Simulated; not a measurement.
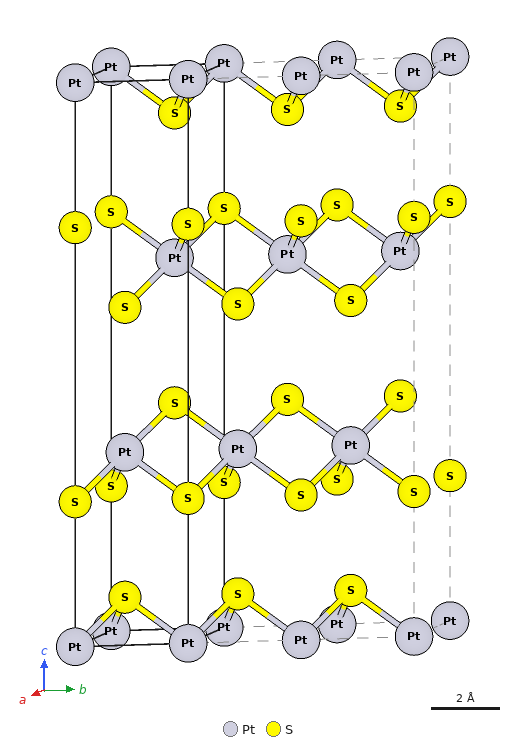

Structure drawing (ball-and-stick), viewed slightly off an axis. Solid lines give the conventional unit cell, repeated here 1×3×1 times.

PtS2, space group R-3m (No. 166), a = 3.44 Å, b = 3.44 Å, c = 16.97 Å, α = 90.00°, β = 90.00°, γ = 120.00°.

Run with DFT, r2SCAN, plane waves, PAW and these settings: plane-wave cutoff 500 eV, k-points about 0.27 Å⁻¹ apart, no spin polarisation.

> What does the calculation say: metal or gapped?

A semiconductor at this level, with a gap of 1.14 eV, indirect; the smallest direct gap is 1.49 eV.

> Which way would the volume go on relaxing?

The computed pressure is 5.4 GPa (compressed: it would expand). The stress isn't hydrostatic: its largest component is 7.5 GPa in size.

The structure was taken from a structure type filled with these elements by a generator (whether the compound takes this form wasn't checked). The cell was then strained or its atoms displaced on purpose. An electronic-structure calculation with the program was run on it.

At this level of theory the cell isn't at rest (compressed, at 5 GPa), so its distances can differ from those at equilibrium, the more so the softer the solid.

The r2SCAN single point behind this (3 atoms in its input) needed 2.3 s (wall time) on 4 threads (processor not recorded). Command: `dft run input.yaml --threads 4 --pin off --max-ram 3686MiB --backend cpu --events-out ev --progress --plain --runs-dir out`. The program was a development build.
